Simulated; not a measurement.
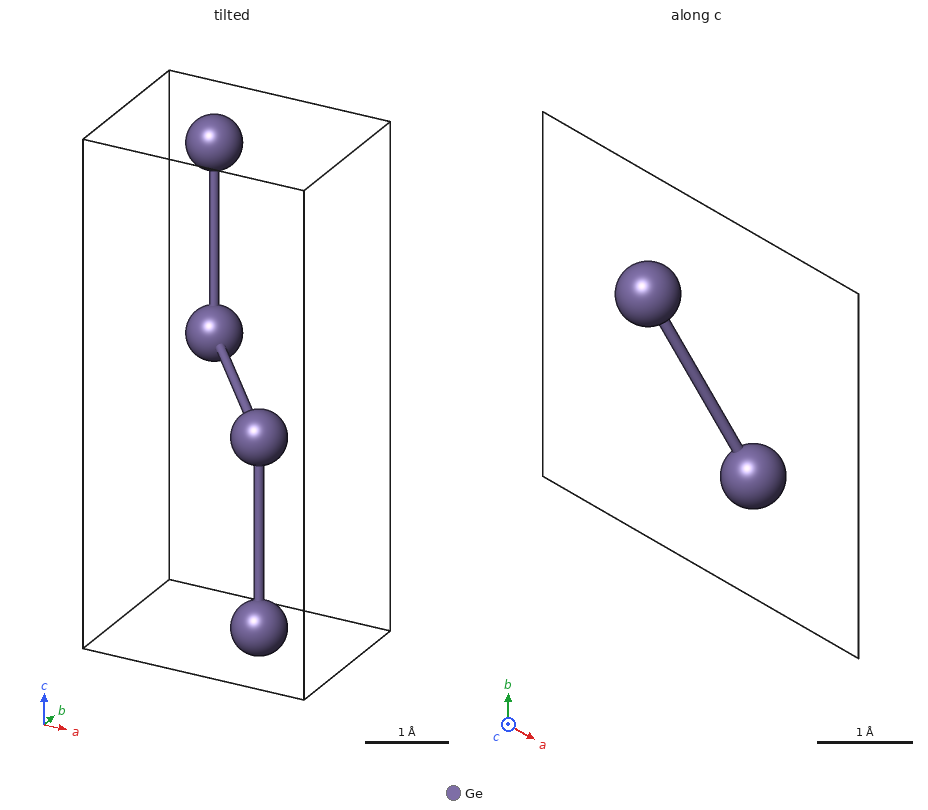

This ball-and-stick model is shown slightly off an axis and along the c axis. Lines trace the edges of the conventional unit cell.

Ge, hexagonal diamond (lonsdaleite type), space group P6_3/mmc (No. 194), a = 3.838 Å, b = 3.838 Å, c = 6.329 Å, α = 90.00°, β = 90.00°, γ = 120.00°. Starting structure: a structure type filled with this element by a generator (whether the element takes this form wasn't checked). The cell was then strained or its atoms displaced on purpose. The program was used for an electronic-structure calculation on it.

This one geometry was computed with an electronic-structure code (DFT, plane waves, PAW) at four levels of theory: PBE, r2SCAN with spin-orbit coupling, HSE06 and r2SCAN. It was relaxed with r2SCAN and then strained.

Which level gives the highest pressure at this volume, and what does that say about its equilibrium volume?

Highest: PBE (14.8 GPa), which points to the largest equilibrium volume. Lowest, with the smallest volume: r2SCAN with spin-orbit coupling (11.7 GPa) and r2SCAN (11.7 GPa). Levels within 0.5 GPa of each other can't be told apart.

How does the band gap change with the level of theory?

PBE: a gap of 0.09 eV, direct; r2SCAN with spin-orbit coupling: a gap of 0.31 eV, direct; r2SCAN: a gap of 0.42 eV, direct; HSE06: a gap of 0.72 eV, indirect.

Collect the results in a table.

| level | cutoff (eV) | k-mesh of the run's cell | gap (eV) | pressure (GPa) |
| --- | --- | --- | --- | --- |
| PBE | 420 | 12×12×4 | 0.09 | 14.8 |
| r2SCAN with spin-orbit coupling | 500 | 12×12×4 | 0.31 | 11.7 |
| HSE06 | 420 | 6×6×4 | 0.72 | 12.5 |
| r2SCAN | 500 | 12×12×4 | 0.42 | 11.7 |

Gaps are taken on the k-mesh or band path of each run.

Run times: 4 timed runs behind this (inputs of 4 atoms) took 3.1 to 55 s of wall time each, on 2 threads of AMD EPYC 7R13 (Zen 3), plus one NVIDIA H100 GPU for 2 of the runs. Among them: PBE single point, 3.1 s on 2 threads; r2SCAN single point, 6.8 s on 2 threads; HSE06 single point, 48 s on one NVIDIA H100 GPU, with 2 threads. Each time covers all that its run computed. The hosts were shared, so the times are rough. The program was a development build.
